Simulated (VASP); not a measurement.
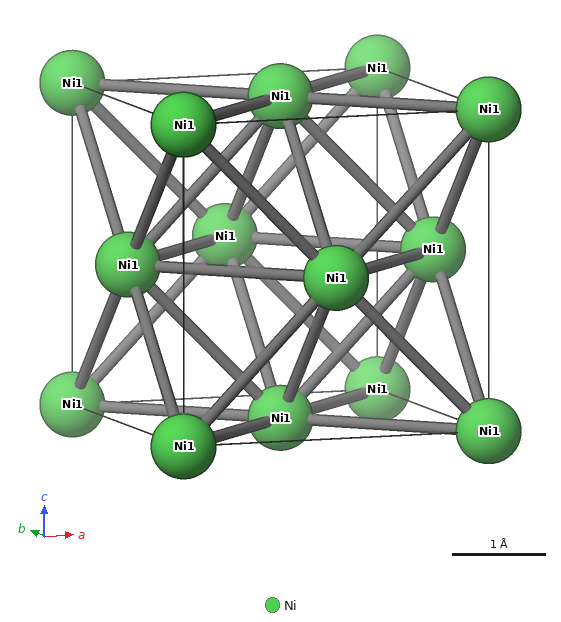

Figure 1. The input geometry of the first run (ball-and-stick view of the cell 4 times as large as that of the calculation, set on its symmetry axes, seen slightly off an axis; atoms are numbered from 1 in the order of the input).

**Ni: a changed input and its effect**

System: Ni (Fm-3m, 1 atom in the cell).
Method of the first run: Kohn-Sham DFT of a periodic cell, PBEsol, VASP PAW PBE potentials, recommended, spin-polarised (VASP 6.6.1).

The structure was built on a prototype by a generator; it need not be a known phase. 

### INCAR, the first run
```
ALGO = Normal
EDIFF = 1E-7
ENCUT = 520
GGA = PS
ISIF = 2
ISMEAR = 1
ISPIN = 2
LASPH = T
LCHARG = F
LMAXMIX = 4
LORBIT = 11
LREAL = F
LWAVE = F
MAGMOM = 0.8
NBANDS = 15
NELM = 120
PREC = Accurate
SIGMA = 0.1
```

### KPOINTS, the first run
```
k-points
0
Gamma
  31 31 31
```

### POSCAR, the first run
```
Ni
1.0
    0.0000000000      1.7600000000      1.7600000000
    1.7600000000      0.0000000000      1.7600000000
    1.7600000000      1.7600000000      0.0000000000
Ni
1
Direct
    0.0000000000      0.0000000000      0.0000000000
```

Command:
```bash
cat potpaw_PBE.64/Ni/POTCAR > POTCAR
mpirun -np 1 vasp_std > vasp.out
```

Hardware: 1 thread of Intel Xeon @ 2.50GHz (Skylake/Cascade Lake), 176 GiB of memory available, shared host.

### OSZICAR and lines of OUTCAR (the first run)
```
N       E                     dE             d eps       ncg     rms          rms(c)
DAV:   1     0.322122191743E+02    0.32212E+02   -0.42244E+03 51895   0.857E+02
DAV:   2    -0.589125422209E+01   -0.38103E+02   -0.35337E+02 55659   0.162E+02
DAV:   3    -0.733065428373E+01   -0.14394E+01   -0.14281E+01 59719   0.309E+01
DAV:   4    -0.733944897264E+01   -0.87947E-02   -0.87929E-02 59978   0.230E+00
DAV:   5    -0.733955802173E+01   -0.10905E-03   -0.10905E-03 60858   0.230E-01    0.106E+01
DAV:   6    -0.652576667262E+01    0.81379E+00   -0.16110E+01 71017   0.440E+01    0.626E+00
DAV:   7    -0.613631594987E+01    0.38945E+00   -0.28057E+00 65824   0.164E+01    0.183E+00
DAV:   8    -0.612149592109E+01    0.14820E-01   -0.26360E-02 60558   0.106E+00    0.927E-01
DAV:   9    -0.611841074314E+01    0.30852E-02   -0.22395E-03 81759   0.277E-01    0.274E-01
DAV:  10    -0.611773131720E+01    0.67943E-03   -0.57490E-04 85345   0.126E-01    0.555E-02
DAV:  11    -0.611768970249E+01    0.41615E-04   -0.82512E-05 77002   0.654E-02    0.285E-02
DAV:  12    -0.611769068750E+01   -0.98500E-06   -0.18508E-06 59901   0.103E-02    0.133E-02
DAV:  13    -0.611769100001E+01   -0.31252E-06   -0.41423E-07 66477   0.605E-03    0.577E-03
DAV:  14    -0.611769084361E+01    0.15641E-06   -0.93138E-08 48742   0.292E-03    0.798E-04
DAV:  15    -0.611769081766E+01    0.25949E-07   -0.68569E-09 35078   0.623E-04
   1 F= -.61176908E+01 E0= -.61177265E+01  d E =0.107039E-03  mag=     0.6403
[... from OUTCAR:]
  free energy    TOTEN  =        -6.11769082 eV
  energy without entropy =       -6.11779786  energy(sigma->0) =       -6.11772650
 E-fermi :   9.1662     XC(G=0): -13.4224     alpha+bet :-16.4271
  free  energy   TOTEN  =        -6.1176908177 eV
  energy  without entropy=       -6.1177978571  energy(sigma->0) =       -6.11772650
```

The input of the second run differs as follows (lines with − go, lines with + come):
```diff
-ISPIN = 2
-LMAXMIX = 4
-LORBIT = 11
-MAGMOM = 0.8
-NBANDS = 15
+NBANDS = 11
```

How does the second run compare with the first run?

With the same functional and potentials, the second run lies 55.5 meV per atom higher. The pressure goes from −9.94 to −11.16 GPa. The SCF takes 12 iterations against 15. On the same kind of shared host the second run took about 0.25 times as long.

### OSZICAR and lines of OUTCAR (the second run)
```
N       E                     dE             d eps       ncg     rms          rms(c)
DAV:   1     0.288166468300E+02    0.28817E+02   -0.49568E+03 18458   0.125E+03
DAV:   2    -0.630802772792E+01   -0.35125E+02   -0.33209E+02 18627   0.173E+02
DAV:   3    -0.729078236374E+01   -0.98275E+00   -0.97056E+00 20124   0.336E+01
DAV:   4    -0.729896368799E+01   -0.81813E-02   -0.81783E-02 20023   0.275E+00
DAV:   5    -0.729913682944E+01   -0.17314E-03   -0.17314E-03 20424   0.383E-01    0.104E+01
DAV:   6    -0.650080178880E+01    0.79834E+00   -0.18610E+01 21445   0.600E+01    0.627E+00
DAV:   7    -0.608242268928E+01    0.41838E+00   -0.34041E+00 21387   0.236E+01    0.157E+00
DAV:   8    -0.606469584717E+01    0.17727E-01   -0.26758E-02 25967   0.155E+00    0.489E-01
DAV:   9    -0.606218617906E+01    0.25097E-02   -0.28622E-03 26586   0.351E-01    0.646E-02
DAV:  10    -0.606219613712E+01   -0.99581E-05   -0.30727E-05 22285   0.493E-02    0.453E-02
DAV:  11    -0.606219707649E+01   -0.93937E-06   -0.88672E-07 22432   0.132E-02    0.284E-03
DAV:  12    -0.606219708922E+01   -0.12732E-07   -0.14207E-08 11148   0.993E-04
   1 F= -.60621971E+01 E0= -.60614827E+01  d E =-.214303E-02
[... from OUTCAR:]
  free energy    TOTEN  =        -6.06219709 eV
  energy without entropy =       -6.06005406  energy(sigma->0) =       -6.06148275
 E-fermi :   8.9593     XC(G=0): -13.4206     alpha+bet :-16.4271
  free  energy   TOTEN  =        -6.0621970892 eV
  energy  without entropy=       -6.0600540599  energy(sigma->0) =       -6.06148275
```

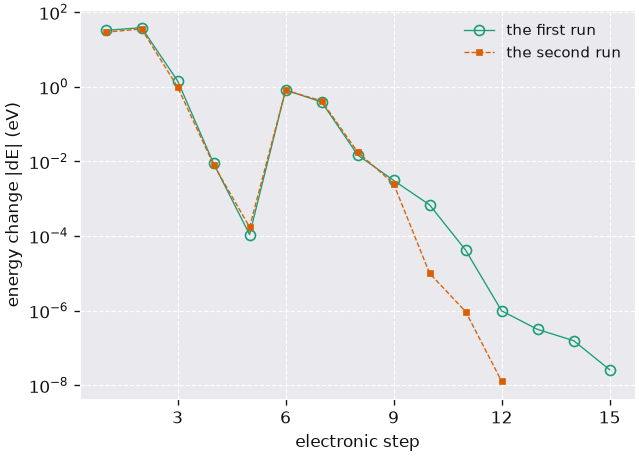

Figure 2. Convergence of the two runs: energy change |dE| against the electronic step. The first run takes 15 steps in all, and the second run takes 12.

### The two runs side by side

```csv
quantity,the first run,the second run
outcome,converged,converged
free energy per atom (eV),−6.1177,−6.0622
"energy per atom, smearing taken to zero (eV)",−6.1177,−6.0615
gap on the mesh (eV),0.00,0.00
net moment of the cell (μB),0.64,–
pressure (GPa),−9.94,−11.16
largest force (eV/Å),0.000,0.000
SCF iterations,15,12
irreducible k-points,816,816
plane waves at Γ,306,306
```

For the first run: The cell is under a tension of 9.9 GPa at this level, so it is not at its volume of zero pressure. For the second run: The run has no spin polarisation, so a magnetic state may lie lower. The cell is under a tension of 11.2 GPa at this level, so it is not at its volume of zero pressure.

Of two timed runs behind this (PBEsol single point), the shorter needed 97 s of wall time and the longer 6.4 min, on one MPI rank of Intel Xeon Platinum 8259CL (Skylake/Cascade Lake). The machines were shared with other jobs, which can slow a run.
